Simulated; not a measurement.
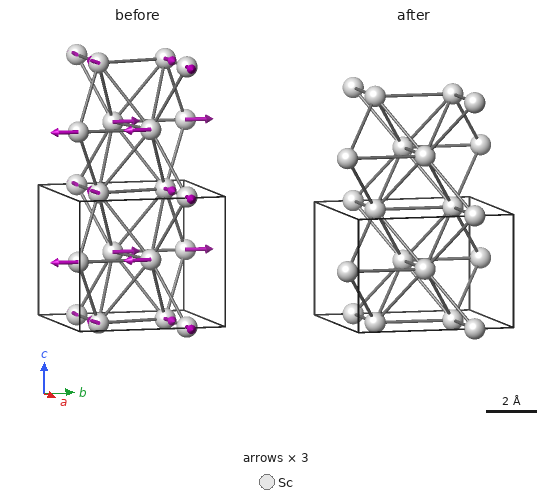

The structure of crystalline Sc (a generated structure, set up in P4_2/mbc) before (left) and after (right) a relaxation, at one scale. The purple arrows give the displacements (the part carried along by the change of the cell is left out), magnified 3 times.

A ball-and-stick model of the cell of the calculation, repeated 1 × 1 × 2 with one cell outlined, seen slightly off an axis.

Computed with DFT PBE, scalar-relativistic, plane waves, PAW. Settings: plane-wave cutoff 420 eV; k-point mesh 6 × 6 × 8; occupations gaussian; smearing width 0.1 eV; no spin polarisation; cell and atoms relaxed; force threshold 0.01 eV/Å; at most 80 steps.

Q: Describe what moved and what it gained.

A: Over 5 accepted moves (6 points after the start) the energy falls by 0.777 eV per cell of the calculation. The largest force component goes from 0.079 to 0.00011 eV/Å. The pressure goes from −0.44 to −0.04 GPa. The SCF was repeated once at an unchanged geometry on a basis and grid sized afresh for the cell, which shifted the energy by 0.2 meV per cell of the calculation at most. The largest moves relative to the cell, 0.39 Å, are those of Sc atoms. The volume changes by −1.2 %, with a = b 6.133 → 6.538 Å (+6.6 %), c 5.311 → 4.618 Å (−13.1 %). Near-neighbour distances that change, for instance: Sc–Sc 3.801 → 3.267 Å, Sc–Sc 3.067 → 3.269 Å, Sc–Sc 3.447 → 3.267 Å, Sc–Sc 3.109 → 3.269 Å. The space group (tolerance 0.01 Å) goes from P4_2/mbc (No. 135) to Fm-3m (No. 225).

The PBE cell relaxation behind this (8 atoms in its input) took 3.5 min on one thread of Arm Neoverse V2, with a peak memory of 0.66 GiB. Command: `dft run input.yaml --threads 1 --pin off --max-ram 2560MiB --backend cpu --events-out ev --progress --plain --runs-dir out`. The host was shared, and the program was a development build.
